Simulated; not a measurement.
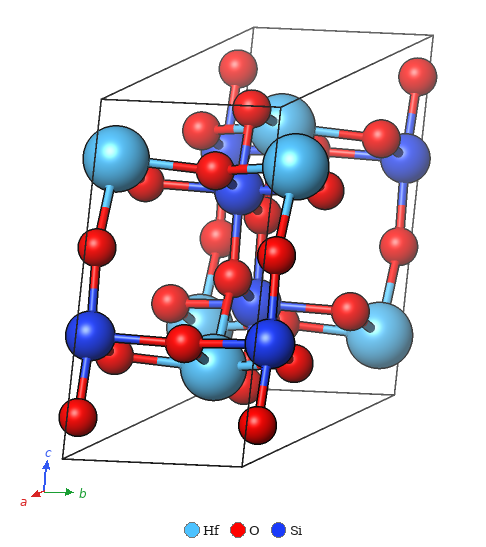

Ball-and-stick representation of a periodic structure, projected slightly off an axis. The conventional unit cell is outlined; an atom on or near a face, edge or corner is repeated at each equivalent position.

HfSiO4, space group C2/m (No. 12), a = 10.38 Å, b = 3.75 Å, c = 7.37 Å, α = 90.00°, β = 111.03°, γ = 90.00°.

Method used: difference of finished runs, DFT, PBE0, plane waves, PAW. It ran with an energy cutoff of 420 eV.

**What does the calculation say: metal or gapped?**

An insulator at this level, with a gap of 6.75 eV.

The model was built from a structure type filled with these elements by a generator (whether the compound takes this form wasn't checked). Earlier steps of the study, as a rule a relaxation of our own, may have changed the cell and positions, so they can lie some per cent off the listed ones. It went into a calculation with the program.
